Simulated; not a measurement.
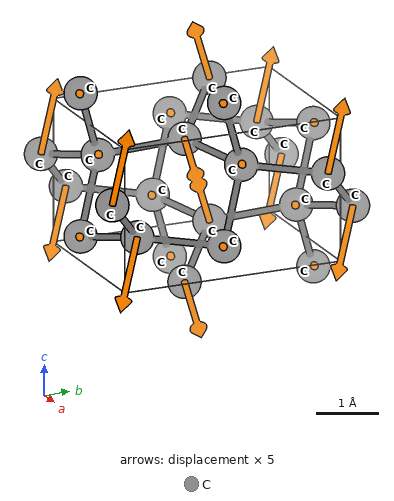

This is a relaxation of crystalline C (a generated structure, set up in Cmce) (coarse preliminary run). The starting structure is drawn; orange arrows show the displacements (the part carried along by the change of the cell is left out), 5 times their true length.

A ball-and-stick model of the cell of the calculation, seen slightly off an axis.

Theory: DFT PBE, scalar-relativistic, plane waves, PAW. Settings: plane-wave cutoff 420 eV; k-point mesh 4 × 4 × 8; occupations gaussian; smearing width 0.1 eV; no spin polarisation; cell and atoms relaxed; force threshold 0.04 eV/Å; at most 70 steps.

### What did the optimiser do to the structure, and how much energy did it gain?

The largest moves relative to the cell, 0.28 Å, are those of C atoms. The drawn cell changes as follows: a = b 4.365 → 4.374 Å (+0.2 %), c 2.370 → 2.526 Å (+6.6 %), γ 111.4° → 109.5°; the volume changes by +8.4 %. Among the contacts that change: C–C 2.027 → 1.547 Å, C–C 1.457 → 1.546 Å. New near contacts form: C–C (2.03 → 1.55 Å). Among the angles between lasting bonds that change: C–C–C 120.9° → 109.5°, C–C–C 100.8° → 109.5°, C–C–C 117.8° → 109.5°. The space group (tolerance 0.01 Å) goes from Cmce (No. 64) to Fd-3m (No. 227). Over 5 accepted moves (7 points after the start) the energy falls by 6.398 eV per cell of the calculation. Largest force component: 5.4 eV/Å at the start, 0.0012 eV/Å at the end. The pressure goes from 66.40 to 0.05 GPa. The SCF was repeated twice at an unchanged geometry on a basis and grid sized afresh for the cell, which shifted the energy by 37.1 meV per cell of the calculation at most.

The PBE cell relaxation behind this (8 atoms in its input) took 52 s (wall time) on one thread of Intel Xeon at 2.5 GHz (Skylake/Cascade Lake), with a peak memory of 0.34 GiB. Command: `dft run input.yaml --threads 1 --pin off --max-ram 2560MiB --backend cpu --events-out ev --progress --plain --runs-dir out`. The host was shared, and the program was a development build.
